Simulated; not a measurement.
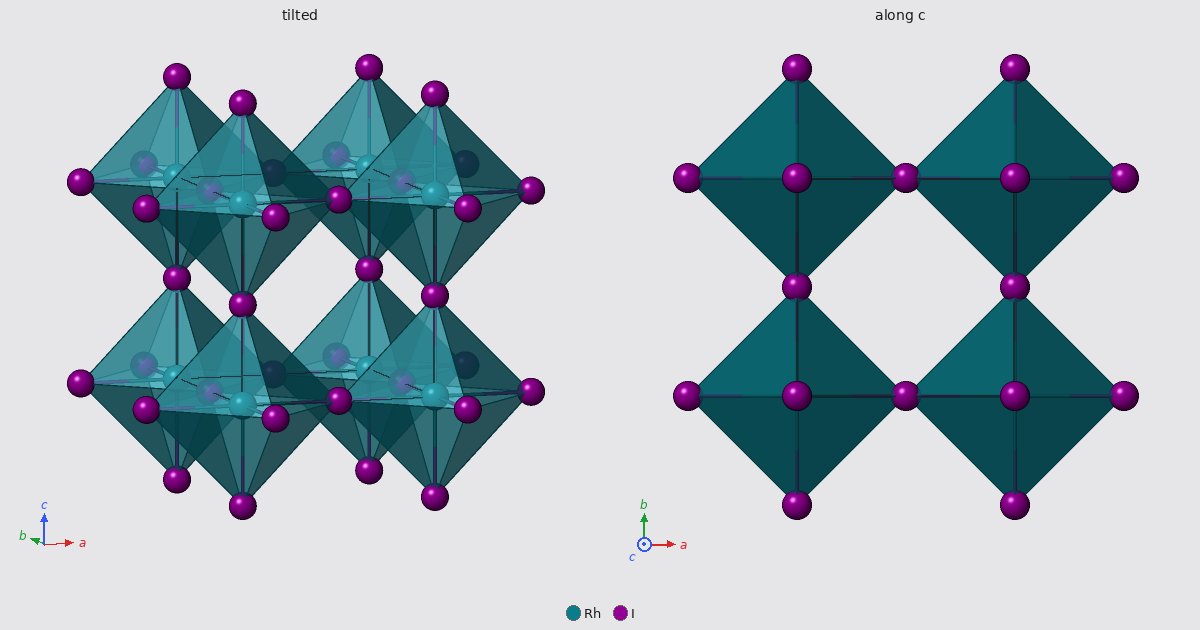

Drawn in the polyhedral manner and seen slightly off an axis and along the c axis. Atoms at the boundary of the conventional unit cell (the box) are drawn once for each face, edge or corner they touch. Some neighbours outside the box are added.

RhI3, ReO₃ type, space group Pm-3m (No. 221), a = 5.453 Å, b = 5.453 Å, c = 5.453 Å, α = 90.00°, β = 90.00°, γ = 90.00°. Source of the structure: a structure type filled with these elements by a generator (whether the compound takes this form wasn't checked). The cell was then strained or its atoms displaced on purpose. It went into a calculation with the program.

This one geometry was computed with an electronic-structure code (DFT, plane waves, PAW) at five levels of theory: PBE, PBE with spin-orbit coupling, r2SCAN, LDA and PBEsol.

Q: Which level gives the highest pressure at this volume, and what does that say about its equilibrium volume?

A: Highest: PBE (0.0 GPa) and PBE with spin-orbit coupling (0.3 GPa), which points to the largest equilibrium volume. Lowest, with the smallest volume: LDA (-3.2 GPa). Levels within 0.5 GPa of each other can't be told apart.

Q: How does the band gap change with the level of theory?

A: All levels give a metal.

Q: Collect the results in a table.

A:
| level | cutoff (eV) | k-mesh of the run's cell | gap (eV) | pressure (GPa) |
| --- | --- | --- | --- | --- |
| PBE | 420 | 6×6×6 | metal | 0.0 |
| PBE with spin-orbit coupling | 420 | 6×6×6 | metal | 0.3 |
| r2SCAN | 500 | 6×6×6 | metal | -0.5 |
| LDA | 420 | 6×6×6 | metal | -3.2 |
| PBEsol | 420 | 6×6×6 | metal | -2.0 |

Gaps are taken on the k-mesh or band path of each run.

Wall time of the runs with 4 atoms in the input: PBE single point, 3.3 s; LDA single point, 4.3 s; PBEsol single point, 4.5 s; r2SCAN single point, 12 s; PBE single point with spin-orbit coupling, 41 s. They ran on 2 threads of Arm Neoverse V2. Launch command: `dft run input.yaml --threads 2 --pin off --max-ram 2662MiB --backend cpu --events-out ev --progress --plain --runs-dir out`. This isn't a like-for-like benchmark. The hosts were shared, and the program was a development build.
